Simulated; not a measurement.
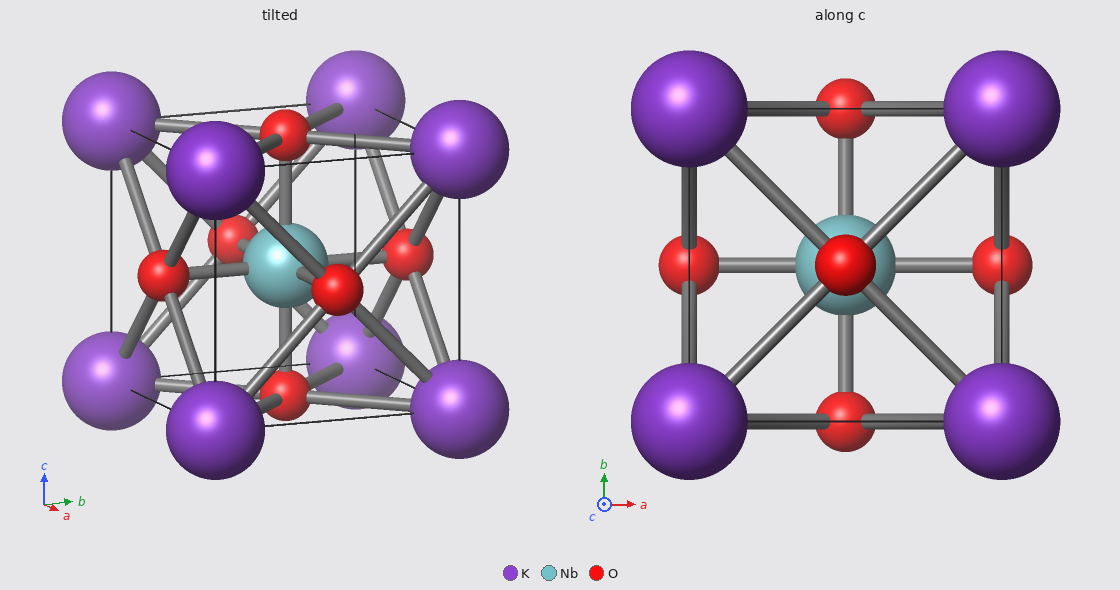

Drawn in the ball-and-stick manner and seen slightly off an axis and along the c axis. Atoms at the boundary of the conventional unit cell (the box) are drawn once for each face, edge or corner they touch.

KNbO$_{3}$, cubic perovskite, space group Pm-3m (No. 221), a = 3.996 Å, b = 3.996 Å, c = 3.996 Å, α = 90.00°, β = 90.00°, γ = 90.00°. Origin of the cell: a structure type filled with these elements by a generator (whether the compound takes this form wasn't checked). Earlier steps of the study may have refined or changed the cell and positions. The program was used for an electronic-structure calculation on it.

This one geometry was computed with an electronic-structure code (DFT, plane waves, PAW) at six levels of theory: PBE0, PBE, PBE with spin-orbit coupling, dielectric-dependent PBE0 (fraction 1/eps_inf of PBE), r2SCAN and HSE06. It was relaxed beforehand with r2SCAN.

Question: Which level gives the highest pressure at this volume, and what does that say about its equilibrium volume?

Answer: Highest: PBE (4.1 GPa) and PBE with spin-orbit coupling (4.1 GPa), which points to the largest equilibrium volume. Lowest, with the smallest volume: PBE0 (-2.3 GPa) and HSE06 (-2.2 GPa). Levels within 0.5 GPa of each other can't be told apart.

Question: How does the band gap change with the level of theory?

Answer: PBE with spin-orbit coupling: a gap of 1.53 eV, indirect; PBE: a gap of 1.57 eV, indirect; r2SCAN: a gap of 1.95 eV, indirect; dielectric-dependent PBE0 (fraction 1/eps_inf of PBE): a gap of 2.78 eV, indirect; HSE06: a gap of 2.81 eV, indirect; PBE0: a gap of 3.55 eV, indirect.

Question: Collect the results in a table.

Answer:
| level | cutoff (eV) | k-mesh of the run's cell | gap (eV) | pressure (GPa) |
| --- | --- | --- | --- | --- |
| PBE0 | 420 | 4×4×4 | 3.55 | -2.3 |
| PBE | 420 | 6×6×6 | 1.57 | 4.1 |
| PBE with spin-orbit coupling | 420 | 6×6×6 | 1.53 | 4.1 |
| dielectric-dependent PBE0 (fraction 1/eps_inf of PBE) | 420 | 4×4×4 | 2.78 | 0.0 |
| r2SCAN | 500 | 6×6×6 | 1.95 | 0.0 |
| HSE06 | 420 | 4×4×4 | 2.81 | -2.2 |

Gaps are taken on the k-mesh, the band path or extra points of each run.

Cost: 6 timed runs behind this (inputs of 5 atoms) took 0.78 to 15 s of wall time each (median 6.7 s), on 4 threads of Intel Xeon 6975P-C (Granite Rapids). Of these: PBE band structure, 0.78 s; r2SCAN single point, 1.1 s; PBE0 single point, 11 s; HSE06 single point, 11 s. Launch command: `dft run input.yaml --threads 4 --pin off --max-ram 7372MiB --backend cpu --events-out ev --progress --plain --runs-dir out`. This isn't a like-for-like benchmark. The hosts were shared, so the times are rough. The program was a development build.
